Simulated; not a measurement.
**Single-point calculation, with input and output: CuO (part 2 of 2)**

CuO (2 atoms in the cell); DFT PBE, scalar-relativistic, plane waves, PAW, spin-polarised; cutoff 420 eV, 7×7×7 k-mesh, Gaussian smearing of 0.05 eV, collinear spins. The structure was built on a prototype by a generator; it need not be a known phase. It belongs to a series of runs on one base structure; here: random orbitals: harmonics, high filling.

Geometry of the input (Å; fractional positions):
```
0.0000  2.3273  2.3273
2.3273  0.0000  2.3273
2.3273  2.3273  0.0000
Cu 0.0000  0.0000  0.0000
O  0.2500  0.2500  0.2500
```

What the program printed, continued
```
SCF iter   1: F=—  HF=-7188.641554 eV  |F-HF|=—  |Δ(HF+E_count)|=         —  Δρ=8.21e-2 (↑3.95e-2 ↓8.21e-2)  dr2=1.73e0  dr2_m=2.70e-1  M=1.000 μB ∫|m|=1.033 μB  β_m=1.00  ethr=3.10e-3  ⟨swp⟩=5.9  Hψ=6073  notcnv=0
preconditioner: auto → none  [insulator: Δε(μ)=1.588 eV  Ē_g=17.956 eV  σ=0.050 eV  W_gap=1.00  n_scr=14 (ndim 8)  ℏωp=30.5 eV  f_vac=0.045  D(μ)=0.00/eV (n_scr^D=0)  ε∞_Penn≈3.9]
SCF iter   2: F=—  HF=-7188.413872 eV  |F-HF|=—  |Δ(HF+E_count)|=   2.28e-1  Δρ=3.12e-2 (↑3.03e-2 ↓3.12e-2)  dr2=2.93e-1  dr2_m=1.32e-4  M=1.000 μB ∫|m|=1.039 μB  β_m=1.00  ethr=3.10e-3  ⟨swp⟩=2.2  Hψ=2945  notcnv=0  defer=40
SCF iter   3: F=—  HF=-7188.500519 eV  |F-HF|=—  |Δ(HF+E_count)|=   8.66e-2  Δρ=1.80e-2 (↑1.80e-2 ↓1.78e-2)  dr2=1.01e-1  dr2_m=1.44e-5  M=1.000 μB ∫|m|=1.037 μB  β_m=1.00  ethr=1.17e-3  ⟨swp⟩=2.0  Hψ=2147  notcnv=0  defer=40
SCF iter   4: F=—  HF=-7188.564259 eV  |F-HF|=—  |Δ(HF+E_count)|=   6.37e-2  Δρ=2.18e-3 (↑2.18e-3 ↓1.97e-3)  dr2=1.11e-3  dr2_m=1.17e-5  M=1.000 μB ∫|m|=1.035 μB  β_m=1.00  ethr=4.06e-4  ⟨swp⟩=2.5  Hψ=2396  notcnv=0  defer=40
SCF iter   5: F=—  HF=-7188.599744 eV  |F-HF|=—  |Δ(HF+E_count)|=   3.55e-2  Δρ=1.14e-3 (↑1.14e-3 ↓1.11e-3)  dr2=3.75e-4  dr2_m=1.87e-6  M=1.000 μB ∫|m|=1.034 μB  β_m=0.30  ethr=4.44e-6  ⟨swp⟩=2.0  Hψ=2326  notcnv=0  defer=40
Mixer restart at iter 5: flushing history
spin-set hold released at iteration 5 (site moments contracting): the magnetisation degrees of freedom join the quasi-Newton model from the next iteration; the mixer history was flushed
SCF iter   6: F=—  HF=-7188.616460 eV  |F-HF|=—  |Δ(HF+E_count)|=   1.67e-2  Δρ=8.86e-4 (↑8.86e-4 ↓8.22e-4)  dr2=2.22e-4  dr2_m=3.52e-6  M=1.000 μB ∫|m|=1.033 μB  β_m=0.65  ethr=1.50e-6  ⟨swp⟩=2.0  Hψ=2254  notcnv=0  defer=40
SCF iter   7: F=—  HF=-7188.633198 eV  |F-HF|=—  |Δ(HF+E_count)|=   1.67e-2  Δρ=1.97e-4 (↑1.74e-4 ↓1.97e-4)  dr2=1.55e-5  dr2_m=1.88e-6  M=1.000 μB ∫|m|=1.031 μB  β_m=0.57  ethr=8.87e-7  ⟨swp⟩=2.0  Hψ=2457  notcnv=0  defer=40
SCF iter   8: F=—  HF=-7188.633193 eV  |F-HF|=—  |Δ(HF+E_count)|=   4.42e-6  Δρ=1.23e-4 (↑1.23e-4 ↓8.02e-5)  dr2=4.27e-6  dr2_m=5.67e-7  M=1.000 μB ∫|m|=1.031 μB  β_m=0.51  ethr=6.22e-8  ⟨swp⟩=2.0  Hψ=2340  notcnv=0  defer=40
SCF iter   9: F=—  HF=-7188.633192 eV  |F-HF|=—  |Δ(HF+E_count)|=   1.14e-6  Δρ=4.18e-5 (↑4.18e-5 ↓2.49e-5)  dr2=1.04e-7  dr2_m=2.18e-7  M=1.000 μB ∫|m|=1.031 μB  β_m=0.76  ethr=1.71e-8  ⟨swp⟩=2.4  Hψ=2230  notcnv=0  defer=40
SCF iter  10: F=—  HF=-7188.633192 eV  |F-HF|=—  |Δ(HF+E_count)|=   3.95e-7  Δρ=1.10e-5 (↑1.10e-5 ↓5.80e-6)  dr2=3.60e-8  dr2_m=7.04e-9  M=1.000 μB ∫|m|=1.031 μB  β_m=0.68  ethr=4.18e-10  ⟨swp⟩=2.0  Hψ=2320  notcnv=0  defer=40
SCF iter  11: F=—  HF=-7188.633192 eV  |F-HF|=—  |Δ(HF+E_count)|=   3.88e-9  Δρ=4.97e-6 (↑2.97e-6 ↓4.97e-6)  dr2=1.01e-8  dr2_m=9.07e-10  M=1.000 μB ∫|m|=1.031 μB  β_m=0.59  ethr=1.44e-10  ⟨swp⟩=2.0  Hψ=2001  notcnv=0  defer=40
SCF iter  12: F=—  HF=-7188.633192 eV  |F-HF|=—  |Δ(HF+E_count)|=   2.27e-9  Δρ=1.55e-6 (↑6.63e-7 ↓1.55e-6)  dr2=5.39e-10  dr2_m=1.76e-10  M=1.000 μB ∫|m|=1.031 μB  β_m=0.79  ethr=4.04e-11  ⟨swp⟩=2.3  Hψ=1790  notcnv=0  defer=40
SCF iter  13: F=—  HF=-7188.633192 eV  |F-HF|=—  |Δ(HF+E_count)|=  4.09e-11  Δρ=2.45e-7 (↑1.39e-7 ↓2.45e-7)  dr2=1.03e-11  dr2_m=5.31e-12  M=1.000 μB ∫|m|=1.031 μB  β_m=0.79  ethr=2.15e-12  ⟨swp⟩=2.0  Hψ=1831  notcnv=0  defer=40
Mixer restart at iter 13: flushing history
SCF iter  14: F=—  HF=-7191.556855 eV  |F-HF|=—  |Δ(HF+E_count)|=         —  Δρ=1.64e-1 (↑3.02e-2 ↓1.64e-1)  dr2=5.08e0  dr2_m=1.65e0  M=0.420 μB ∫|m|=0.422 μB  β_m=0.79  ethr=1.00e-12  ⟨swp⟩=8.1  Hψ=6725  notcnv=0  defer=40
SCF iter  15: F=—  HF=-7200.914475 eV  |F-HF|=—  |Δ(HF+E_count)|=    9.36e0  Δρ=3.67e-1 (↑2.09e-1 ↓3.67e-1)  dr2=5.83e1  dr2_m=1.86e0  M=1.367 μB ∫|m|=1.381 μB  β_m=0.00  ethr=1.00e-12  ⟨swp⟩=9.6  Hψ=11952  notcnv=0  defer=30  recentre
SCF iter  16: F=—  HF=-7191.555475 eV  |F-HF|=—  |Δ(HF+E_count)|=    9.36e0  Δρ=1.64e-1 (↑3.00e-2 ↓1.64e-1)  dr2=5.07e0  dr2_m=1.64e0  M=0.420 μB ∫|m|=0.423 μB  β_m=0.00  ethr=1.00e-12  ⟨swp⟩=9.3  Hψ=11589  notcnv=0  defer=4
SCF iter  17: F=—  HF=-7191.543930 eV  |F-HF|=—  |Δ(HF+E_count)|=   1.15e-2  Δρ=1.63e-1 (↑2.98e-2 ↓1.63e-1)  dr2=5.00e0  dr2_m=1.63e0  M=0.424 μB ∫|m|=0.426 μB  β_m=0.00  ethr=1.00e-12  ⟨swp⟩=5.4  Hψ=5438  notcnv=0  defer=4
SCF iter  18: F=—  HF=-7191.504597 eV  |F-HF|=—  |Δ(HF+E_count)|=   3.93e-2  Δρ=1.60e-1 (↑2.94e-2 ↓1.60e-1)  dr2=4.76e0  dr2_m=1.60e0  M=0.437 μB ∫|m|=0.439 μB  β_m=0.00  ethr=1.00e-12  ⟨swp⟩=6.1  Hψ=5781  notcnv=0  defer=4
SCF iter  19: F=—  HF=-7191.395497 eV  |F-HF|=—  |Δ(HF+E_count)|=   1.09e-1  Δρ=1.53e-1 (↑2.80e-2 ↓1.53e-1)  dr2=4.08e0  dr2_m=1.51e0  M=0.461 μB ∫|m|=0.463 μB  β_m=0.00  ethr=1.00e-12  ⟨swp⟩=6.3  Hψ=6368  notcnv=0  defer=4
SCF iter  20: F=—  HF=-7191.304071 eV  |F-HF|=—  |Δ(HF+E_count)|=   9.14e-2  Δρ=1.46e-1 (↑2.66e-2 ↓1.46e-1)  dr2=3.51e0  dr2_m=1.43e0  M=0.488 μB ∫|m|=0.489 μB  β_m=0.00  ethr=1.00e-12  ⟨swp⟩=6.1  Hψ=6366  notcnv=0  defer=5
SCF iter  21: F=—  HF=-7190.950936 eV  |F-HF|=—  |Δ(HF+E_count)|=   3.53e-1  Δρ=1.12e-1 (↑3.14e-2 ↓1.12e-1)  dr2=1.24e0  dr2_m=1.06e0  M=0.588 μB ∫|m|=0.589 μB  β_m=0.02  ethr=1.00e-12  ⟨swp⟩=7.1  Hψ=7799  notcnv=0  defer=13
SCF iter  22: F=—  HF=-7190.782365 eV  |F-HF|=—  |Δ(HF+E_count)|=   1.69e-1  Δρ=6.88e-2 (↑4.52e-2 ↓6.88e-2)  dr2=2.90e-1  dr2_m=5.47e-1  M=0.762 μB ∫|m|=0.766 μB  β_m=0.13  ethr=1.00e-12  ⟨swp⟩=7.2  Hψ=7966  notcnv=0  defer=30
SCF iter  23: F=—  HF=-7190.771893 eV  |F-HF|=—  |Δ(HF+E_count)|=   1.05e-2  Δρ=5.63e-2 (↑3.54e-2 ↓5.63e-2)  dr2=2.24e-1  dr2_m=3.61e-1  M=0.846 μB ∫|m|=0.855 μB  β_m=0.13  ethr=1.00e-12  ⟨swp⟩=7.1  Hψ=7515  notcnv=0  defer=26
SCF iter  24: F=—  HF=-7190.803447 eV  |F-HF|=—  |Δ(HF+E_count)|=   3.16e-2  Δρ=5.03e-2 (↑2.87e-2 ↓5.03e-2)  dr2=1.30e-1  dr2_m=3.17e-1  M=0.806 μB ∫|m|=0.821 μB  β_m=0.30  ethr=1.00e-12  ⟨swp⟩=7.1  Hψ=7416  notcnv=0  defer=27
SCF iter  25: F=—  HF=-7190.850424 eV  |F-HF|=—  |Δ(HF+E_count)|=   4.70e-2  Δρ=2.03e-2 (↑2.03e-2 ↓1.77e-2)  dr2=3.34e-2  dr2_m=7.63e-2  M=0.869 μB ∫|m|=0.900 μB  β_m=0.68  ethr=1.00e-12  ⟨swp⟩=7.1  Hψ=7715  notcnv=0  defer=28
SCF iter  26: F=—  HF=-7190.907915 eV  |F-HF|=—  |Δ(HF+E_count)|=   5.75e-2  Δρ=1.94e-2 (↑3.60e-3 ↓1.94e-2)  dr2=5.12e-2  dr2_m=2.48e-2  M=0.719 μB ∫|m|=0.738 μB  β_m=0.81  ethr=1.00e-12  ⟨swp⟩=7.1  Hψ=7609  notcnv=0  defer=27
SCF iter  27: F=—  HF=-7190.904040 eV  |F-HF|=—  |Δ(HF+E_count)|=   3.88e-3  Δρ=3.59e-3 (↑3.35e-3 ↓3.59e-3)  dr2=9.36e-4  dr2_m=1.98e-3  M=0.703 μB ∫|m|=0.727 μB  β_m=0.87  ethr=1.00e-12  ⟨swp⟩=7.0  Hψ=6979  notcnv=0  defer=30
SCF iter  28: F=—  HF=-7190.904469 eV  |F-HF|=—  |Δ(HF+E_count)|=   4.30e-4  Δρ=1.61e-3 (↑1.61e-3 ↓1.42e-3)  dr2=6.25e-4  dr2_m=3.51e-4  M=0.661 μB ∫|m|=0.680 μB  β_m=0.94  ethr=1.00e-12  ⟨swp⟩=6.0  Hψ=6182  notcnv=0  defer=30
SCF iter  29: F=—  HF=-7190.904533 eV  |F-HF|=—  |Δ(HF+E_count)|=   6.41e-5  Δρ=4.52e-4 (↑4.52e-4 ↓3.24e-4)  dr2=1.74e-5  dr2_m=2.67e-5  M=0.650 μB ∫|m|=0.666 μB  β_m=0.97  ethr=1.00e-12  ⟨swp⟩=5.8  Hψ=5332  notcnv=0  defer=30
SCF iter  30: F=—  HF=-7190.904543 eV  |F-HF|=—  |Δ(HF+E_count)|=   9.17e-6  Δρ=1.42e-4 (↑5.91e-5 ↓1.42e-4)  dr2=5.21e-6  dr2_m=1.16e-6  M=0.645 μB ∫|m|=0.660 μB  β_m=0.98  ethr=1.00e-12  ⟨swp⟩=4.7  Hψ=4641  notcnv=0  defer=30
SCF iter  31: F=—  HF=-7190.904543 eV  |F-HF|=—  |Δ(HF+E_count)|=   2.18e-7  Δρ=7.39e-5 (↑4.37e-5 ↓7.39e-5)  dr2=2.02e-6  dr2_m=1.07e-7  M=0.645 μB ∫|m|=0.660 μB  β_m=0.80  ethr=1.00e-12  ⟨swp⟩=4.0  Hψ=3968  notcnv=0  defer=30
iter 32 did not close the SCF: its close was put off for a magnetic moment that had not settled (scf_convergence_deferred on its scf_iter line)
SCF iter  32: F=-7190.904542 eV  HF=-7190.904542 eV  |F-HF|=7.52e-8  |Δ(HF+E_count)|=   4.42e-7  Δρ=1.18e-5 (↑1.18e-5 ↓1.01e-5)  dr2=5.86e-8  dr2_m=3.64e-9  M=0.645 μB ∫|m|=0.660 μB  β_m=0.90  ethr=1.00e-12  ⟨swp⟩=4.7  Hψ=8265  notcnv=0
SCF iter  33: F=-7190.904542 eV  HF=-7190.904542 eV  |F-HF|=2.03e-9  |Δ(HF+E_count)|=   1.26e-8  Δρ=2.00e-6 (↑2.00e-6 ↓1.79e-6)  dr2=1.83e-9  dr2_m=1.63e-10  M=0.645 μB ∫|m|=0.660 μB  ethr=1.00e-12  ⟨swp⟩=4.0  Hψ=7081  notcnv=0
WARN: hamiltonian.hubbard: on 1 of 2 specified blocks the occupation matrix of this SCF's result fails the test of the specified filling. At site 0 ↓ (sites count from 0 in the list of atoms of the cell that this SCF solves) the least filled combination of the orbitals specified full has occupation 0.858, and the fullest combination of the orbitals specified empty has occupation 0.858; the filling counts as kept where the first is at least 0.75 and exceeds the second by more than 0.25. The state of this SCF's result may not hold the specified filling, though these bounds can also misjudge a state that does. This warning does not say which state is lower in energy, or whether the specified filling is a self-consistent state at all; see hamiltonian.hubbard.sites[].starting_ns, Limitations, and scf.initial_density.shell_occupations in the input reference
SCF 1 converged in 33 iterations: F = -7190.904542 eV  dr2 = 1.83e-9
  greatest PAW one-centre occupation: 1.000 electrons in one spin orbital (limit 2), on the Cu atom at site 0 (counted from 0), in its partial waves of l = 0
SCF converged after 33 iterations
Magnetization: 0.6453 μB (12.8226 up, 12.1774 down)
Absolute magnetization: 0.6601 μB (∫|ρ↑−ρ↓|, with the PAW one-centre terms)
Spin contamination: 0.0010 ħ² per cell (⟨S²⟩ above its minimum at these occupations)
Per-site moments (μB) at R_I (Å): [(0.3965886169718671, 0.8313772438977585), (0.22981319413144177, 0.8313772438977585)]
Free energy (F): -7190.904542 eV
Harris-Foulkes:  -7190.904542 eV  (|F-HF|=2.03e-9)
Internal energy: -7190.902809 eV  (E = F + TS)
E sigma→0 (E₀):  -7190.903676 eV
Entropy (-TS):   -0.001733 eV (-0.867 meV/atom)
Fermi energy:    8.351948 eV
--- Per-component energies (eV) ---
  E_band       = -505.337951
  E_kinetic    = 467.380387
  E_local      = -5318.081017  (includes V_loc(G=0)·N_el)
  E_nonlocal   = 440.345906
  E_hartree    = 2298.485414
  E_xc         = -160.216378
  E_vxc        = -205.500190  (∫ρ·V_xc dr)
  E_paw        = -1820.430006  (= ΣΔE_a)
  E_vpaw       = -486.460335  (= ΣTr[D̂ρ^β])
  E_aug_tail   = 0.002802  (compensation charges beyond the density's cutoff)
  E_ewald      = -3098.389916
  E_smearing   = -0.001733  (= −TS)
  E_closure    = 0.000000  (closes the sum)
  Σ components = -7190.904542   (vs F -7190.904542, Δ=0.00e0)
--- Specified on-site occupations, and those of the state reported ---
  electrons in the specified blocks: 8.7500 specified, 9.4059 found
  site 0 (l=d) ↓: largest change of an orbital's occupation 0.8378; electrons 3.9000 specified, 4.5189 found; spectral distance 0.8527
  site 0 (l=d) ↑: largest change of an orbital's occupation 0.0246; electrons 4.8500 specified, 4.8870 found; spectral distance 0.0355
--- Forces (eV/Å), atoms counted from 1 ---
  atom   1  Cu     0.00000000     0.00000000     0.00000000
  atom   2  O      0.00000000     0.00000000     0.00000000
  max |Σ_I F_I| component: 6.25e-17 eV/Å
--- Stress (GPa, compression-positive) ---
       -9.123302      -0.000000       0.000000
       -0.000000      -9.123232      -0.000000
        0.000000      -0.000000      -9.123302
  P = ⅓ Tr σ = -9.1233 GPa (-91.233 kbar)
--- Band table (eV; the first three rows and the last of 80) ---
  k-point 0 ↑: bands = ["-103.8588", "-61.2266", "-61.2266", "-61.2266", "-10.1421", "3.7505", "3.7505", "3.7506", "6.3376", "6.3376", "8.7871", "8.7871", "8.7871", "9.1110", "22.0723", "22.0723", "22.0723"]
  k-point 1 ↑: bands = ["-103.8587", "-61.2274", "-61.2268", "-61.2268", "-10.0457", "3.4927", "3.8052", "3.8053", "6.3216", "6.3216", "8.0736", "8.6747", "8.6747", "10.1956", "20.5019", "22.1910", "22.1910"]
  k-point 2 ↑: bands = ["-103.8585", "-61.2292", "-61.2270", "-61.2270", "-9.8226", "3.0703", "3.9200", "3.9200", "6.3287", "6.3287", "7.1922", "8.3950", "8.3950", "11.9139", "18.1024", "22.1129", "22.1129"]
  k-point 39 ↓: bands = ["-103.3540", "-60.7395", "-60.7375", "-60.7371", "-9.0544", "3.1294", "4.6302", "4.7324", "6.4969", "6.7986", "6.9990", "7.5871", "7.6925", "14.5993", "17.5353", "19.3143", "22.3851"]
Occupation matrices written to [file]
--- Löwdin populations: 2 sites ---
  site symbol       q [e]    m [muB]
     0     Cu     17.9182     0.3586
     1      O      6.9348     0.2860
  spilling = 0.005880 (of n_electrons = 25.000000)
--- Occupation matrices: 1 shell (run DFT+U table (all-electron-ortho-atomic); ε = 2.00e-2, provisional) ---
  Cu0 d_3D: site group Td (-43m)
  Cu0 d_3D up     Tr n = 4.8870  λ = 0.966 0.966 0.966 0.995 0.995  [3× xz 0.33 (T2 1.00) T2(1.00) | 2× z2 0.50 (E 1.00) E(1.00)]
  Cu0 d_3D dn     Tr n = 4.5189  λ = 0.858 0.858 0.858 0.973 0.973  [3× xz 0.33 (T2 1.00) T2(1.00) | 2× z2 0.50 (E 1.00) E(1.00)]
  specified occupation → Cu0 d_3D up: matrix, ‖Δ‖_F = 0.0355, Tr Δ = -0.0370, displaced = 0.0307, d_λ = 0.0355; orbital distance = 0.0000
  specified occupation → Cu0 d_3D dn: matrix, ‖Δ‖_F = 0.8527, Tr Δ = -0.6189, displaced = 0.5338, d_λ = 0.8527; orbital distance = 0.8165
  Tr n, λ and their labels are of the run-group-symmetrised matrices; stabiliser: 24 of 48 elements of G0×{1,Θ} (closed), max defect 6.6e-6 at τ = 4.2e-3
```

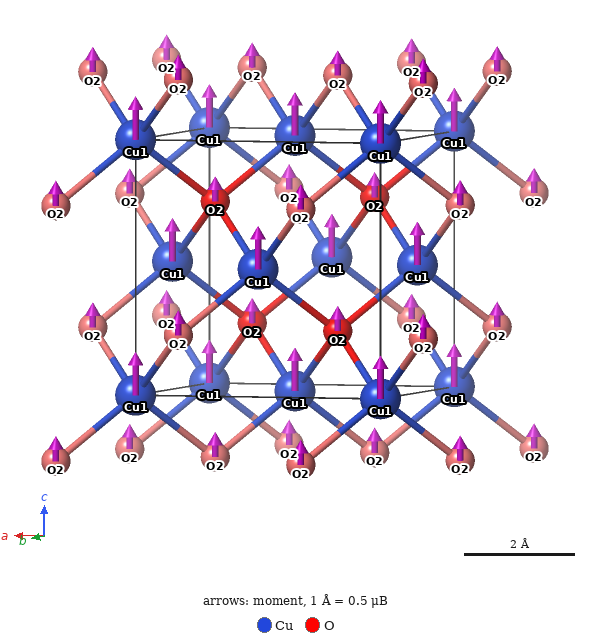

*Magnetic moments of the sites as pink arrows (ball-and-stick view of the cell 4 times as large as that of the calculation, set on its symmetry axes, seen at an oblique angle; neighbours outside the cell are drawn fainter; atoms are numbered from 1 in the order of the input); small moments hardly show. The run is collinear, so the axis drawn is arbitrary.*

Site moments: Cu1 (0.40 μB); O2 (0.23 μB). They are counted near the atoms and needn't add up to the moment of the cell.

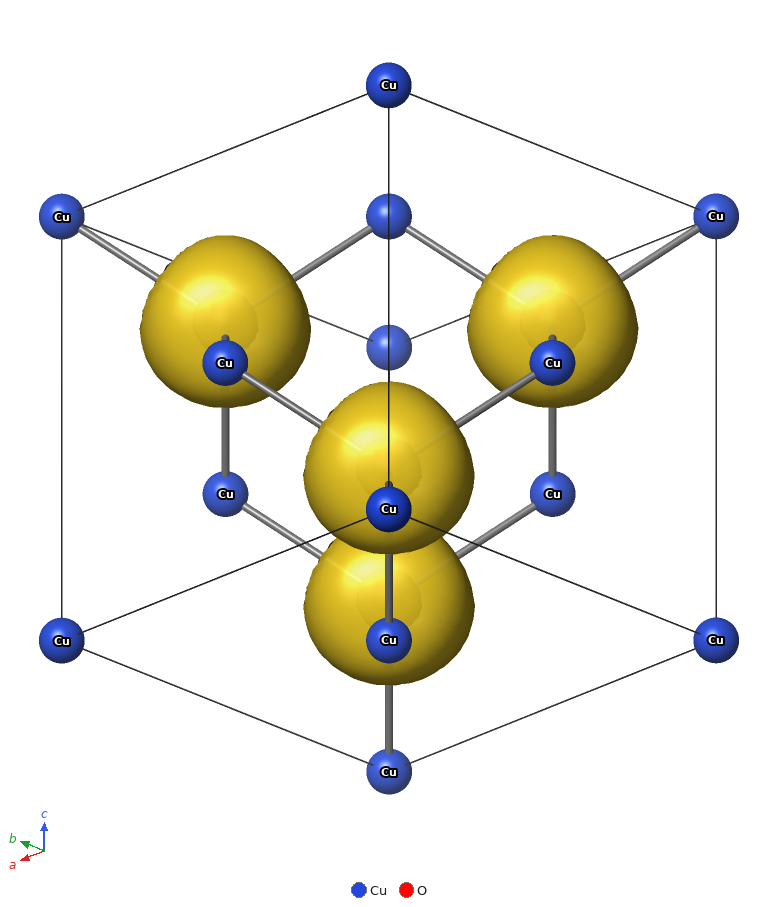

*Isosurface of the ELF at 0.65 (yellow), seen at an oblique angle. Only the valence region is drawn (cores and ρ < 0.01 e/Å³ removed). Sticks mark near contacts. The outline is the cell set on symmetry axes.*

Profiles from the grid: Cu–O (2.02 Å): the ELF is about 0.20 at the midpoint; no shared pair; the contact is polar. The fields are those of the smooth PAW valence density.

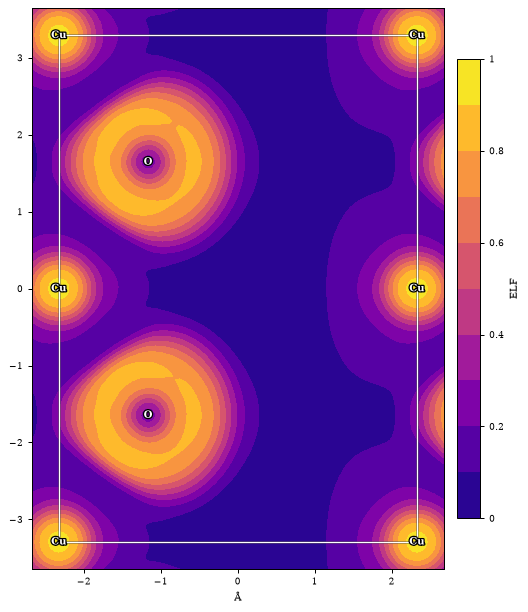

*Electron localisation function on the (011) plane of the conventional cell.*

Atoms in the plane: Cu and O. Cu–O (2.02 Å): the ELF is about 0.20 at the midpoint; a polar contact without a shared pair, in a metal. The strong features right at Cu lie inside the PAW spheres (semicore, d or f shells) and say nothing about bonding.

Key numbers

- outcome: converged
- space group (tolerance 0.01 Å): F-43m (216)
- electrons treated: 25
- free energy: −7190.9045 eV
- Fermi energy: 8.352 eV
- gap on the k-point mesh: none (metallic)
- net moment of the cell: 0.65 μB
- integrated absolute moment: 0.66 μB
- pressure: −9.12 GPa
- largest force (length of the vector): under 0.001 eV/Å
- hardware: 2 threads of Arm Neoverse N1, 60 GiB of memory available, shared host
- wall time: 20 s (CPU time 39 s)
- peak memory: 0.32 GiB

Notes

Warnings of the run: the typed occupations were not kept; the occupation matrices lower the symmetry. The cell is under a tension of 9.1 GPa at this level, so it is not at its volume of zero pressure.
